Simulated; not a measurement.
# Two runs on Nb

System: Nb (P6₃/mmc, 4 atoms in the cell).
Method of the first run: DFT, LDA (PW92), plane waves (420 eV) with PAW, scalar-relativistic, no spin polarisation.

Text and figures count atoms from 1; the logs count them from 0 in places.

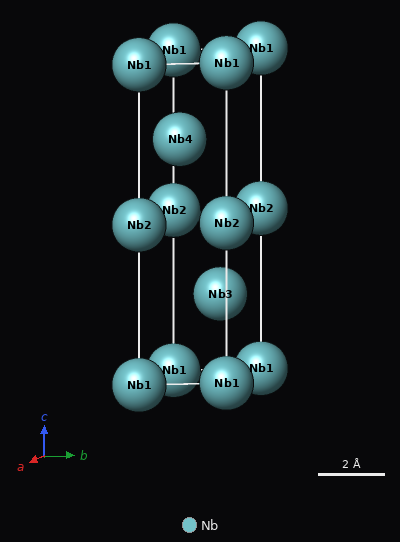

Figure 1. The structure (spheres-only view of the cell of the calculation, seen slightly off an axis; atoms are numbered from 1 in the order of the input).

**Input, the first run**
```yaml
crystal:
  lattice:
    - [2.6871609192, 0.0, 0.0]
    - [-1.3435804596, 2.3271496201, 0.0]
    - [0.0, 0.0, 9.9316715525]
  atoms:
    - { symbol: Nb, position: [0.0, 1.0, 0.0] }
    - { symbol: Nb, position: [0.0, 1.0, 0.5] }
    - { symbol: Nb, position: [0.3333333333, 0.6666666667, 0.25] }
    - { symbol: Nb, position: [0.6666666667, 0.3333333333, 0.75] }
hamiltonian:
  xc: lda
  pseudopotentials:
    kind: paw
    paw:
      Nb: "pseudopotentials/Nb.paw"
basis:
  ecutwfc: 420
  fft_grid_basis: typed
kpoints:
  mp_grid: { grid: [15, 15, 4], shift: [0, 0, 0] }
magnetization:
  spin_polarized: false
scf:
  occupations: { method: fermi_dirac, width: 0.1 }
  lower_state_search: "off"
output:
  stress: true
```

Hardware: 2 threads of an x86-64 CPU, shared host.

**Output, shortened to warnings, some set-up lines, iterations and results (the first run)**
```
Warning: [file] the record states the generating functional pbe (its physics header spells it `PBE`), which answers neither for hamiltonian.xc's functional nor for the lda family's — results may be inconsistent (PPs are generated against a specific XC)
Basis set: ecut = 420 eV, 1251 PW (Γ)
Symmetry: 24 space group operations
k-points: 81 of 900
Initial density: superposition of atomic densities (neutral atoms: chi_scale 0, normalization atom), corrected by the library's trained network
[...]
SCF iter   1: F=—  HF=-17768.532949 eV  |F-HF|=—  |Δ(HF+E_count)|=         —  Δρ=7.95e-3  dr2=2.10e-2  ethr=1.77e-3  ⟨swp⟩=5.4  Hψ=22156  notcnv=0  defer=58
SCF iter   2: F=—  HF=-17768.528468 eV  |F-HF|=—  |Δ(HF+E_count)|=   4.48e-3  Δρ=4.65e-3  dr2=8.77e-3  ethr=4.04e-5  ⟨swp⟩=1.0  Hψ=3726  notcnv=0  defer=87
SCF iter   3: F=—  HF=-17768.526438 eV  |F-HF|=—  |Δ(HF+E_count)|=   2.03e-3  Δρ=4.30e-4  dr2=6.18e-5  ethr=1.69e-5  ⟨swp⟩=2.6  Hψ=4749  notcnv=0  defer=87
SCF iter   4: F=—  HF=-17768.526428 eV  |F-HF|=—  |Δ(HF+E_count)|=   1.01e-5  Δρ=1.08e-4  dr2=1.62e-5  ethr=1.19e-7  ⟨swp⟩=2.0  Hψ=5057  notcnv=0  defer=87
SCF iter   5: F=—  HF=-17768.526425 eV  |F-HF|=—  |Δ(HF+E_count)|=   2.66e-6  Δρ=2.30e-5  dr2=2.96e-7  ethr=3.11e-8  ⟨swp⟩=2.0  Hψ=4384  notcnv=0  defer=87
SCF iter   6: F=-17768.526425 eV  HF=-17768.526425 eV  |F-HF|=2.61e-8  |Δ(HF+E_count)|=   8.35e-8  Δρ=5.17e-6  dr2=3.10e-8  ethr=1.92e-10  ⟨swp⟩=4.0  Hψ=8550  notcnv=0
SCF 1 converged in 6 iterations: F = -17768.526425 eV  dr2 = 3.10e-8
SCF converged after 6 iterations
Free energy (F): -17768.526425 eV
Harris-Foulkes:  -17768.526425 eV  (|F-HF|=2.61e-8)
Internal energy: -17768.389942 eV  (E = F + TS)
E sigma→0 (E₀):  -17768.458183 eV
Entropy (-TS):   -0.136483 eV (-34.121 meV/atom)
Fermi energy:    21.177250 eV
--- Per-component energies (eV) ---
  E_band       = -108.983712
  E_kinetic    = 1612.201650
  E_local      = -2474.818403  (includes V_loc(G=0)·N_el)
  E_nonlocal   = 504.115075
  E_hartree    = 781.265885
  E_xc         = -707.843511
  E_vxc        = -863.788021  (∫ρ·V_xc dr)
  E_paw        = -11863.979705  (= ΣΔE_a)
  E_vpaw       = -449.226715  (= ΣTr[D̂ρ^β])
  E_aug_tail   = 0.000027  (compensation charges beyond the density's cutoff)
  E_ewald      = -5621.033737
  E_core_change = 1.702777  (= ΣΔE_core)
  E_smearing   = -0.136483  (= −TS)
  E_closure    = -0.000000  (closes the sum)
  Σ components = -17768.526425   (vs F -17768.526425, Δ=0.00e0)
--- Stress (GPa, compression-positive) ---
       30.153431       0.000000       0.000000
        0.000000      30.153431       0.000000
        0.000000       0.000000      27.589194
  P = ⅓ Tr σ = 29.2987 GPa (292.987 kbar)
```

For the second run the input was changed thus:
```diff
-    - [2.6871609192, 0.0, 0.0]
-    - [-1.3435804596, 2.3271496201, 0.0]
-    - [0.0, 0.0, 9.9316715525]
+    - [2.8770055686, 0.0, 0.0]
+    - [-1.4385027843, 2.4915599092, 0.0]
+    - [0.0, 0.0, 10.6333320633]
```

Predict how the results change.

With the same functional and potentials, the second run lies 118.8 meV per atom lower. The pressure goes from 29.30 to −12.01 GPa. The volume per atom goes from 15.53 to 19.06 Å³. The number of SCF iterations is the same. The plane waves at Γ go from 1251 to 1475.

**Output, shortened to warnings, some set-up lines, iterations and results (the second run)**
```
Warning: [file] the record states the generating functional pbe (its physics header spells it `PBE`), which answers neither for hamiltonian.xc's functional nor for the lda family's — results may be inconsistent (PPs are generated against a specific XC)
Basis set: ecut = 420 eV, 1475 PW (Γ)
Symmetry: 24 space group operations
k-points: 81 of 900
Initial density: superposition of atomic densities (neutral atoms: chi_scale 0, normalization atom), corrected by the library's trained network
[...]
SCF iter   1: F=—  HF=-17769.006876 eV  |F-HF|=—  |Δ(HF+E_count)|=         —  Δρ=6.88e-3  dr2=3.06e-2  ethr=1.77e-3  ⟨swp⟩=5.4  Hψ=21855  notcnv=0  defer=31
SCF iter   2: F=—  HF=-17769.003046 eV  |F-HF|=—  |Δ(HF+E_count)|=   3.83e-3  Δρ=3.83e-3  dr2=9.02e-3  ethr=5.89e-5  ⟨swp⟩=1.0  Hψ=3726  notcnv=0  defer=44
SCF iter   3: F=—  HF=-17769.001692 eV  |F-HF|=—  |Δ(HF+E_count)|=   1.35e-3  Δρ=4.72e-4  dr2=1.58e-4  ethr=1.74e-5  ⟨swp⟩=1.7  Hψ=3986  notcnv=0  defer=44
SCF iter   4: F=—  HF=-17769.001658 eV  |F-HF|=—  |Δ(HF+E_count)|=   3.40e-5  Δρ=6.49e-5  dr2=2.48e-6  ethr=3.04e-7  ⟨swp⟩=2.1  Hψ=4362  notcnv=0  defer=44
SCF iter   5: F=—  HF=-17769.001659 eV  |F-HF|=—  |Δ(HF+E_count)|=   5.11e-7  Δρ=1.41e-5  dr2=1.24e-7  ethr=4.77e-9  ⟨swp⟩=2.4  Hψ=4533  notcnv=0  defer=44
SCF iter   6: F=-17769.001659 eV  HF=-17769.001659 eV  |F-HF|=2.80e-9  |Δ(HF+E_count)|=   1.87e-8  Δρ=3.13e-6  dr2=7.75e-9  ethr=1.92e-10  ⟨swp⟩=3.5  Hψ=7892  notcnv=0
SCF 1 converged in 6 iterations: F = -17769.001659 eV  dr2 = 7.75e-9
SCF converged after 6 iterations
Free energy (F): -17769.001659 eV
Harris-Foulkes:  -17769.001659 eV  (|F-HF|=2.80e-9)
Internal energy: -17768.818431 eV  (E = F + TS)
E sigma→0 (E₀):  -17768.910045 eV
Entropy (-TS):   -0.183228 eV (-45.807 meV/atom)
Fermi energy:    16.696612 eV
--- Per-component energies (eV) ---
  E_band       = -339.641200
  E_kinetic    = 1575.522843
  E_local      = -2955.127211  (includes V_loc(G=0)·N_el)
  E_nonlocal   = 498.267941
  E_hartree    = 916.311623
  E_xc         = -694.934542
  E_vxc        = -846.876893  (∫ρ·V_xc dr)
  E_paw        = -11860.442682  (= ΣΔE_a)
  E_vpaw       = -444.052176  (= ΣTr[D̂ρ^β])
  E_aug_tail   = 0.000022  (compensation charges beyond the density's cutoff)
  E_ewald      = -5250.119203
  E_core_change = 1.702777  (= ΣΔE_core)
  E_smearing   = -0.183228  (= −TS)
  E_closure    = 0.000000  (closes the sum)
  Σ components = -17769.001659   (vs F -17769.001659, Δ=0.00e0)
--- Stress (GPa, compression-positive) ---
      -12.396080       0.000000       0.000000
        0.000000     -12.396080       0.000000
        0.000000       0.000000     -11.223581
  P = ⅓ Tr σ = -12.0052 GPa (-120.052 kbar)
```

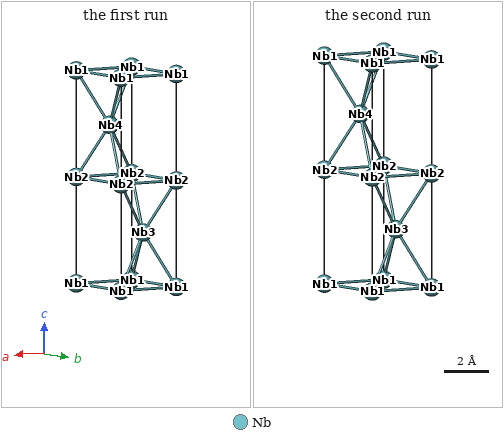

Figure 2. The two input geometries at one scale (ball-and-stick view of the cell of the calculation, seen at an oblique angle). The atoms keep their places relative to the cell (all moves are under 0.005 Å). The volume changes by +22.7 %, with a = b 2.687 → 2.877 Å (+7.1 %), c 9.932 → 10.633 Å (+7.1 %). Among the contacts that change: Nb1–Nb3 2.928 → 3.135 Å, Nb1–Nb1 2.687 → 2.877 Å.

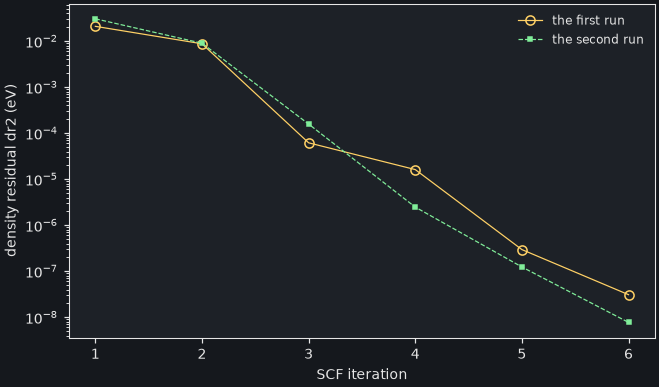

Figure 3. Convergence of the two runs: density residual dr2 against the SCF iteration. The first run takes 6 iterations in all, and the second run takes 6.

**The two runs side by side**

```tsv
quantity	the first run	the second run
outcome	converged	converged
free energy per atom (eV)	−4442.1316	−4442.2504
energy per atom, smearing taken to zero (eV)	−4442.1145	−4442.2275
pressure (GPa)	29.30	−12.01
volume per atom (Å³)	15.53	19.06
SCF iterations	6	6
irreducible k-points	81	81
plane waves at Γ	1251	1475
wall time (shared host)	2.4 s	2.8 s
```

For both runs: Warnings: the PAW datasets were made with another functional. For the first run: The cell is under a pressure of 29 GPa at this level, so it is not at its volume of zero pressure. For the second run: The cell is under a tension of 12.0 GPa at this level, so it is not at its volume of zero pressure.
